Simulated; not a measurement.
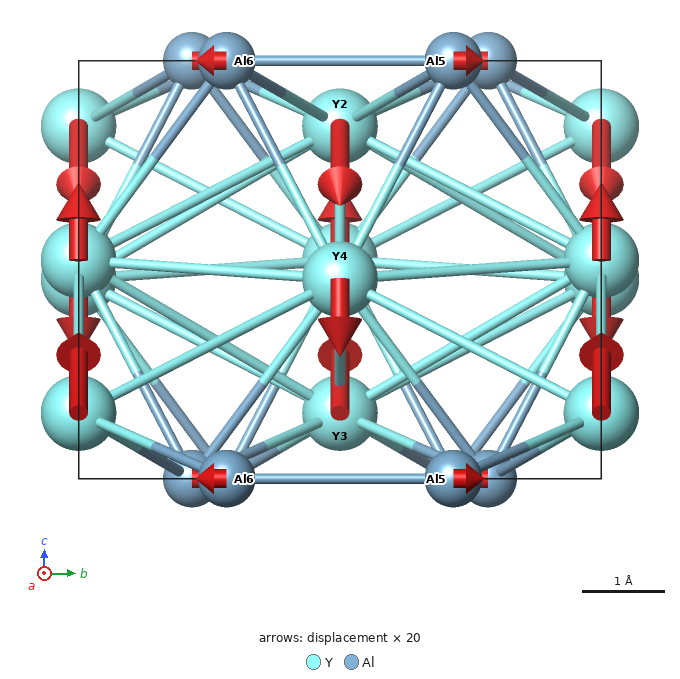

This is a relaxation of a crystal of Y2Al (a generated structure, set up in C2/m). The starting structure is drawn; red arrows show the displacements (the part carried along by the change of the cell is left out), 20 times their true length.

The picture is a ball-and-stick view of the conventional cell (2 times the calculation's cell), seen along the a axis. Lengths and directions refer to the drawn axes.

These are results of an electronic-structure code, DFT PBE, scalar-relativistic, plane waves, PAW, not measurements. Set-up: plane-wave cutoff 420 eV; k-point mesh 8 × 8 × 8; occupations fermi dirac; smearing width 0.15 eV; no spin polarisation; cell and atoms relaxed; force threshold 0.001 eV/Å; at most 60 steps.

> Atoms of which element are displaced furthest, and by how much?

Yttrium: up to 0.084 Å, against 0.019 Å for aluminium.

> Describe the change and its energy.

The largest moves relative to the cell, 0.084 Å, are those of Y atoms. By element the largest moves are Y 0.084 Å, Al 0.019 Å. The drawn cell changes as follows: a 10.242 → 10.154 Å (−0.9 %), b 6.424 → 6.362 Å (−1.0 %), c 7.213 → 6.930 Å (−3.9 %), β 134.6° → 131.3°; the volume changes by −0.4 %. Some distances before and after: Y–Y 3.973 → 4.212 Å, Y–Y 3.917 → 3.706 Å, Y–Y 4.054 → 3.898 Å, Y–Y 3.664 → 3.798 Å. The space group stays C2/m (No. 12). The energy falls by 2.0 meV per atom in 12 accepted moves (18 points after the start). Largest force component: 0.069 eV/Å at the start, under 0.0001 eV/Å at the end. The pressure goes from 0.12 to 0.00 GPa. The line search rejected the trial steps at points 5, 8, 11, 13 of the run, counted from 0. At 2 points the geometry stayed and the basis and grid were re-selected for the new cell (energy shift of 0.1 meV per atom at most each time).

Timing: the PBE cell relaxation behind this (6 atoms in its input) took 3 min of wall time on 4 threads of Arm Neoverse V2, with a peak memory of 0.94 GiB. The command was `dft run input.yaml --threads 4 --pin off --max-ram 8192MiB --backend cpu --events-out ev --progress --plain --runs-dir out`. The host was shared, and the program was a development build.
